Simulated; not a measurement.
# WTeS: band-structure calculation

- system: WTeS (slab, 3 atoms in the cell)
- method: DFT, r2SCAN, plane waves, PAW, no spin polarisation

The geometry comes from this level: r2SCAN (a point of a series of strains). It belongs to a series of runs on one base structure; here: hydrostatic strain -0.5%.

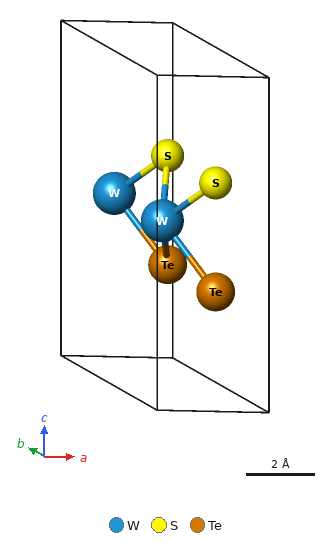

Figure 1. The structure (ball-and-stick view of the 1 × 2 repeat of the cell, with the vacuum cut short, seen slightly off an axis). Near neighbours in the crystal (not all of them lie inside the picture): W has 3 S at 2.43 Å and 3 Te at 2.71 Å; S has 3 W at 2.43 Å; Te has 3 W at 2.71 Å.

### Input file
```yaml
crystal:
  lattice:
    - [3.3455366868, 0.0, 0.0]
    - [-1.6727683434, 2.89731976, 0.0]
    - [0.0, 0.0, 31.26563824]
  atoms:
    - { symbol: W, position: [0.3333333333, 0.6666666667, 0.2923434456] }
    - { symbol: S, position: [0.6666666667, 0.3333333333, 0.3395651705] }
    - { symbol: Te, position: [0.6666666667, 0.3333333333, 0.231659234] }
  periodic: [true, true, false]
kpoints:
  mp_grid: { grid: [12, 12, 1] }
  band_path:
    path: [[0.0, 0.0, 0.0], [0.5, 0.0, 0.0], [0.3333333333, 0.3333333333, 0.0]]
    npoints: 1
hamiltonian:
  xc: r2scan
scf:
  occupations: { method: fixed }
  n_extra_bands: 4
output:
  forces: true
  stress: true
  eigenvalues: true
```

Command:
```bash
dft run input.yaml --threads 4 --pin off --max-ram 5529MiB --backend cpu --events-out ev --progress --plain --runs-dir out
```

### The program's output
```
scf.n_extra_bands = 4 over 18 filled bands (N_el = 36.0): the run solves 22 bands
Engine: dft, aarch64-unknown-linux-gnu
Pseudopotentials: kind: paw
Pseudopotential: W, paw, valence charge 14, recommended cutoff 500 eV (meta_gga), W.paw
Pseudopotential: S, paw, valence charge 6, recommended cutoff 500 eV (meta_gga), S.paw
Pseudopotential: Te, paw, valence charge 16, recommended cutoff 500 eV (meta_gga), Te.paw
Functional definition: r2SCAN
  parameter k0 = 0.174
  parameter k1 = 0.065
  parameter a1 = 4.9479
  exchange = r2scan_x(k0 = k0, k1 = k1, a1 = a1)
  correlation = r2scan_c
Crystal: 3 atoms, lattice volume = 303.061 Å³
Basis set: ecut = 500 eV, 7579 PW (Γ), exchange–correlation on 100×100×960 points (64 copies of the dense FFT grid, shifted against one another)
Bands: 22, of which v1, the nominal top of the filled ones, is band 18 counted from 1 (17 counted from 0)
Symmetry: 6 space group operations
Space group: P3m1 (ITA 156), of the structure as read, at distance tolerance 6.7e-5 Å
k-points: 19 of 144 (time reversal used)
Non-local potential: W, projectors of the file, l = 0: 3, l = 1: 2, l = 2: 2, l = 3: 1
Non-local potential: S, projectors of the file, l = 0: 2, l = 1: 2, l = 2: 2
Non-local potential: Te, projectors of the file, l = 0: 2, l = 1: 2, l = 2: 2, l = 3: 2
PAW form: soft (Blöchl's): semilocal exchange-correlation on the pseudo side does not see the compensation charge
PAW frozen core: W, regenerated for the run's functional (the file was generated under x = pbe(κ = 0.804, μ = 0.2195149727645171), c = pbe(β = 0.06672455060314922))
PAW frozen core: S, regenerated for the run's functional (the file was generated under x = pbe(κ = 0.804, μ = 0.2195149727645171), c = pbe(β = 0.06672455060314922))
PAW frozen core: Te, regenerated for the run's functional (the file was generated under x = pbe(κ = 0.804, μ = 0.2195149727645171), c = pbe(β = 0.06672455060314922))
PAW one-centre angular grid: W, 590 points (default); XC on 160 Gauss nodes
PAW one-centre angular grid: S, 302 points (default); XC on 160 Gauss nodes
PAW one-centre angular grid: Te, 590 points (default); XC on 160 Gauss nodes
Initial density: superposition of atomic densities (neutral atoms: chi_scale 0, normalization atom), corrected by the library's trained network
Initial wavefunctions: pseudopotential atomic-orbital guess
Functional: x = r2scan, c = r2scan; τ floored in thin density (d = 2e-4 eV/Å³)
SCF iter   1: F=—  HF=-18299.045090 eV  |F-HF|=—  |Δ(HF+E_count)|=         —  Δρ=3.03e-3  dr2=1.80e-2  dr2_τ=5.41e-2  ethr=1.77e-3  ⟨swp⟩=7.3  Hψ=2404  notcnv=0  defer=37
preconditioner: auto → Resta (q_TF=auto, 1.913 Å⁻¹)  ε∞=2.2  [insulator: Δε(μ)=1.363 eV  Ē_g=8.341 eV  n_scr=18 (ndim 8)  ℏωp=9.0 eV  f_vac=0.764  ε∞_Penn≈2.2  vacuum switching on, ρ_ref=5.0e-3 e/Å³]
SCF iter   2: F=—  HF=-18299.110684 eV  |F-HF|=—  |Δ(HF+E_count)|=   6.56e-2  Δρ=1.92e-3  dr2=1.31e-2  dr2_τ=8.23e-4  ethr=4.99e-5  ⟨swp⟩=4.3  Hψ=1312  notcnv=0  defer=38
SCF iter   3: F=—  HF=-18299.113453 eV  |F-HF|=—  |Δ(HF+E_count)|=   2.77e-3  Δρ=1.18e-3  dr2=5.10e-3  dr2_τ=4.40e-4  ethr=3.63e-5  ⟨swp⟩=4.1  Hψ=750  notcnv=0  defer=38
SCF iter   4: F=—  HF=-18299.115810 eV  |F-HF|=—  |Δ(HF+E_count)|=   2.36e-3  Δρ=3.35e-4  dr2=1.79e-3  dr2_τ=5.87e-5  ethr=1.42e-5  ⟨swp⟩=4.3  Hψ=872  notcnv=0  defer=38
SCF iter   5: F=—  HF=-18299.115819 eV  |F-HF|=—  |Δ(HF+E_count)|=   9.54e-6  Δρ=1.90e-4  dr2=7.20e-4  dr2_τ=1.11e-5  ethr=4.98e-6  ⟨swp⟩=3.9  Hψ=782  notcnv=0  defer=38
SCF iter   6: F=—  HF=-18299.115803 eV  |F-HF|=—  |Δ(HF+E_count)|=   1.69e-5  Δρ=9.76e-5  dr2=1.62e-4  dr2_τ=6.41e-7  ethr=2.00e-6  ⟨swp⟩=1.5  Hψ=510  notcnv=0  defer=37
SCF iter   7: F=—  HF=-18299.115822 eV  |F-HF|=—  |Δ(HF+E_count)|=   1.97e-5  Δρ=3.03e-5  dr2=3.46e-6  dr2_τ=6.15e-8  ethr=4.49e-7  ⟨swp⟩=2.6  Hψ=643  notcnv=0  defer=38
SCF iter   8: F=—  HF=-18299.115874 eV  |F-HF|=—  |Δ(HF+E_count)|=   5.15e-5  Δρ=7.94e-6  dr2=1.53e-6  dr2_τ=1.35e-8  ethr=9.61e-9  ⟨swp⟩=3.8  Hψ=978  notcnv=0  defer=36
SCF iter   9: F=-18299.115874 eV  HF=-18299.115874 eV  |F-HF|=9.14e-9  |Δ(HF+E_count)|=   5.47e-9  Δρ=2.40e-6  dr2=2.95e-8  dr2_τ=7.91e-10  ethr=2.78e-10  ⟨swp⟩=15.7  Hψ=4105  notcnv=0
SCF 1 converged in 9 iterations: F = -18299.115874 eV  dr2 = 2.95e-8
  greatest PAW one-centre occupation: 0.999 electrons in one spin orbital (limit 2), on the W atom at site 0 (counted from 0), in its partial waves of l = 0
NSCF: frozen V_eff on 3 k-points
SCF converged after 9 iterations
Free energy (F): -18299.115874 eV
Harris-Foulkes:  -18299.115874 eV  (|F-HF|=9.14e-9)
Internal energy: -18299.115874 eV  (E = F + TS)
E sigma→0 (E₀):  -18299.115874 eV
Fermi energy:    -5.155834 eV
--- Per-component energies (eV) ---
  E_band       = -1051.177063
  E_kinetic    = 739.907474
  E_local      = -77528.696795  (includes V_loc(G=0)·N_el)
  E_nonlocal   = -279.969316
  E_hartree    = 38495.177779
  E_xc         = -456.293717
  E_vxc        = -466.834851  (∫ρ·V_xc dr)
  E_paw        = -13889.782200  (= ΣΔE_a)
  E_vpaw       = -530.850359  (= ΣTr[D̂ρ^β])
  E_aug_tail   = -0.000080  (compensation charges beyond the density's cutoff)
  E_vtau       = 24.921387  (kinetic-family band-sum trace: ∫τ·v_τ [+ j·A + Jᵃ·Aᵃ] dr)
  E_ewald      = 34620.953839
  E_core_change = -0.412860  (= ΣΔE_core)
  E_smearing   = -0.000000  (= −TS)
  E_closure    = -0.000000  (closes the sum)
  Σ components = -18299.115874   (vs F -18299.115874, Δ=0.00e0)
--- Forces (eV/Å), atoms counted from 1 ---
  atom   1  W     -0.00000000     0.00000000    -0.00371766
  atom   2  S      0.00000000     0.00000000     0.00218523
  atom   3  Te     0.00000000    -0.00000000     0.00149290
  max |Σ_I F_I| component: 3.95e-5 eV/Å
--- 2D stress c σ (N/m, compression-positive) ---
        0.740659       0.000000       0.000000
        0.000000       0.740659       0.000000
        0.000000       0.000000       0.000000
  P = ½ c Tr σ = 0.7407 N/m
--- Band table (eV; the first three rows and the last of 19) ---
  k-point 0: bands = ["-81.1588", "-44.8055", "-44.6973", "-44.6973", "-43.0110", "-43.0110", "-42.9280", "-42.9280", "-42.9259", "-20.0547", "-18.5660", "-11.5877", "-8.3056", "-8.3056", "-8.0598", "-6.2141", "-6.2141", "-5.1558", "-2.3361", "-2.3361", "-1.3014", "-1.3014"]
  k-point 1: bands = ["-81.1582", "-44.8047", "-44.7110", "-44.7008", "-43.0109", "-43.0084", "-42.9283", "-42.9279", "-42.9239", "-19.9491", "-18.4960", "-11.4617", "-8.6693", "-8.2613", "-7.9272", "-6.4243", "-6.3191", "-5.2071", "-2.4389 (-2.4389°)", "-2.2614 (-2.2614°)", "-1.9045", "-1.4159"]
  k-point 2: bands = ["-81.1565", "-44.8029", "-44.7478", "-44.7104", "-43.0108", "-43.0013", "-42.9287", "-42.9276", "-42.9186", "-19.6530", "-18.2845", "-11.1120", "-9.2664", "-8.1934", "-8.0429", "-6.9187", "-6.4902", "-5.4758", "-2.9586", "-2.3623", "-2.3193", "-1.3937"]
  k-point 18: bands = ["-81.1486", "-44.8477", "-44.8366", "-44.7884", "-42.9913", "-42.9841", "-42.9305", "-42.9246", "-42.8955", "-18.2402", "-16.1380", "-10.8773", "-10.8763", "-9.9073", "-9.0883", "-8.8650", "-7.5471", "-5.4830", "-3.7890", "-2.5799", "-1.6517", "-0.0802"]
  ° read free of the cell's end (the report's vacuum.weakly_bound_levels)
```

### File bands.tsv
```
# k_distance	band_0	band_1	band_2	band_3	band_4	band_5	band_6	band_7	band_8	band_9	band_10	band_11	band_12	band_13	band_14	band_15	band_16	band_17	band_18	band_19	band_20	band_21
# fermi_ev = -5.155834
# lock_threshold_ev = 1e-6
# [0, 0, 0] at k_distance = 0.000000
# [0.5, 0, 0] at k_distance = 1.084310
# [0.3333333333, 0.3333333333, 0] at k_distance = 1.710337
# levels_relative_to = fermi_ev
# free_energy_ev = -18299.115874
# largest_residual_norms_ev = 6.959e-4 5.268e-4 5.227e-4 5.477e-4 1.269e-3 1.450e-3 1.338e-3 1.346e-3 1.242e-3 2.433e-3 2.078e-3 2.460e-3 2.325e-3 3.179e-3 2.552e-3 2.018e-3 2.105e-3 3.677e-3 2.655e-3 3.887e-3 3.483e-3 3.315e-3
0.000000	-76.002937	-39.649706	-39.541474	-39.541474	-37.855200	-37.855200	-37.772200	-37.772200	-37.770037	-14.898833	-13.410152	-6.431851	-3.149724	-3.149724	-2.903936	-1.058315	-1.058315	0.000000	2.819690	2.819690	3.854464	3.854464
1.084310	-75.993903	-39.746697	-39.634071	-39.593552	-37.855937	-37.816044	-37.773210	-37.770379	-37.739758	-13.264915	-11.420055	-6.867272	-5.488209	-4.323366	-3.490497	-2.381493	-1.048575	-0.915555	2.253862	2.268160	3.376370	4.382069
1.710337	-75.992776	-39.691867	-39.680808	-39.632551	-37.835508	-37.828255	-37.774622	-37.768790	-37.739696	-13.084344	-10.982118	-5.721512	-5.720463	-4.751420	-3.932430	-3.709196	-2.391306	-0.327210	1.366808	2.575902	3.504086	5.075669
```

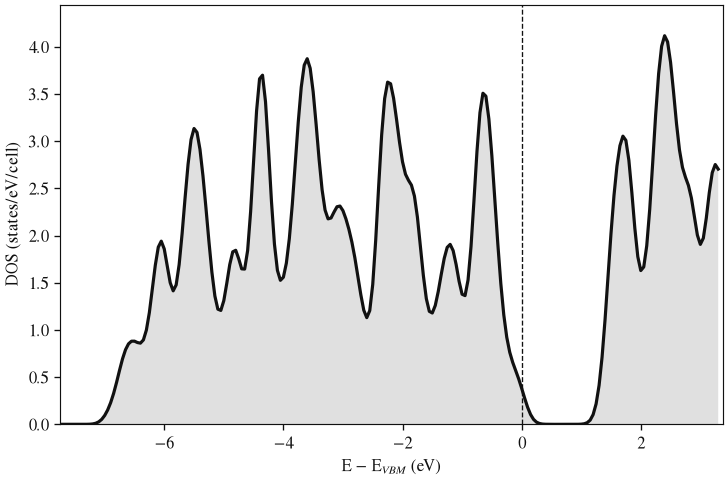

Figure 2. Density of states (the curve is built from the levels of the k mesh with Gaussians 0.3 eV wide, which also blur the band edges), with energies from the valence-band top. There is a gap of 1.37 eV on the k-point mesh. Small ripples come from the finite k-point mesh.

### Summary

```csv
quantity,value
outcome,converged
electrons treated,36
free energy,−18299.1159 eV
Fermi energy,−5.156 eV
gap on the k-point mesh,1.37 eV
largest force (length of the vector),0.004 eV/Å
hardware,"4 threads of Arm Neoverse V2, 24 GiB of memory available, shared host"
wall time,11 s (CPU time 43 s)
peak memory,1.1 GiB
```

Spin–orbit coupling is left out, which matters for W.
